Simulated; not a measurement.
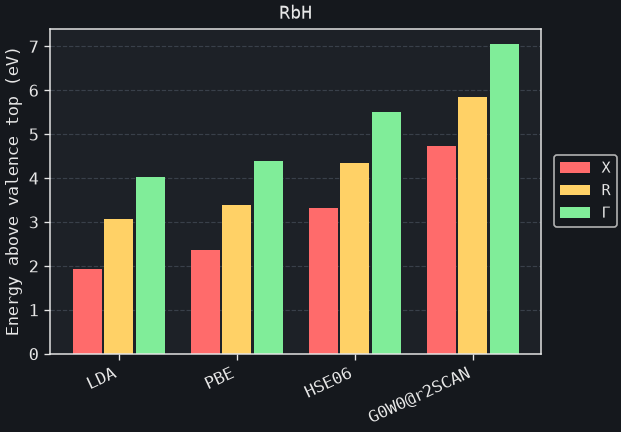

Lowest conduction level at each named k point, counted from the valence-band top at R, by several methods on one cell of CsCl-type RbH, space group Pm-3m (No. 221), 2 atoms in the cell, relaxed with r2SCAN; cubic a = 3.568 Å. All runs are without spin-orbit coupling and carry no moments.

| method | program | X (eV) | R (eV) | Γ (eV) |
| --- | --- | --- | --- | --- |
| LDA | unnamed code | 1.93 | 3.06 | 4.03 |
| PBE | unnamed code | 2.37 | 3.38 | 4.40 |
| HSE06 | unnamed code | 3.32 | 4.35 | 5.51 |
| G0W0@r2SCAN | unnamed code | 4.72 | 5.84 | 7.05 |

Q: Estimate the G0W0@PBE values. It was run as: PBE, built-in PAW set, 4×4×4 k mesh, 420 eV cutoff, fixed occupations, G0W0 with empty bands 170, screening cutoff 140 eV and frequency treatment contour deformation.

A: It starts from PBE, whose row gives 2.37 eV at X. G0W0@PBE gives 4.33 eV at X, 5.46 eV at R and 6.65 eV at Γ, which is +1.96 eV from PBE at X.

Q: Does G0W0@PBE shift these levels rigidly from PBE?

A: The shifts are +1.96 eV at X, +2.08 eV at R and +2.25 eV at Γ, and at points that aren't plotted +2.21 eV (M): over the named points that both runs hold, a spread of 0.29 eV on a mean of 2.12 eV, so one shift describes them only roughly.

Q: How do the methods rank at X?

A: From low to high: LDA 1.93, PBE 2.37, HSE06 3.32, G0W0@PBE 4.33, G0W0@r2SCAN 4.72 eV.

Settings. LDA: built-in PAW set, 8×8×8 k mesh, 420 eV cutoff, fixed occupations. PBE: built-in PAW set, 8×8×8 k mesh, 420 eV cutoff, Fermi-Dirac smearing of 0.02 eV. HSE06: built-in PAW set, 6×6×6 k mesh, 420 eV cutoff, fixed occupations. G0W0@r2SCAN: r2SCAN, built-in PAW set, 4×4×4 k mesh, 500 eV cutoff, fixed occupations, G0W0 with empty bands 170, screening cutoff 140 eV and frequency treatment contour deformation.

These are five of the 11 methods that were run on this cell. The usual form of RbH is rocksalt. LDA, HSE06 and G0W0@r2SCAN: the PAW data sets were made with another functional. LDA, GGA and most meta-GGA functionals understate gaps. G0W0@PBE and G0W0@r2SCAN: the k mesh is coarse, so the values aren't converged. The GW values are at finite bands, cutoffs and mesh, short of the basis limit.

Run times: 5 timed runs behind this (inputs of 2 atoms) took 1.1 to 41 s of wall time each (median 33 s), on 2 threads of Intel Xeon at 2.5 GHz (Skylake/Cascade Lake), where recorded. For example: LDA single point, 1.1 s; PBE band structure, 1.4 s; HSE06 single point, 33 s. Launch command of the longest: `dft run input.yaml --threads 2 --pin off --max-ram 3686MiB --backend cpu --events-out ev --progress --plain --runs-dir out`. This isn't a like-for-like benchmark. Some hosts were shared with other jobs. The program was a development build.
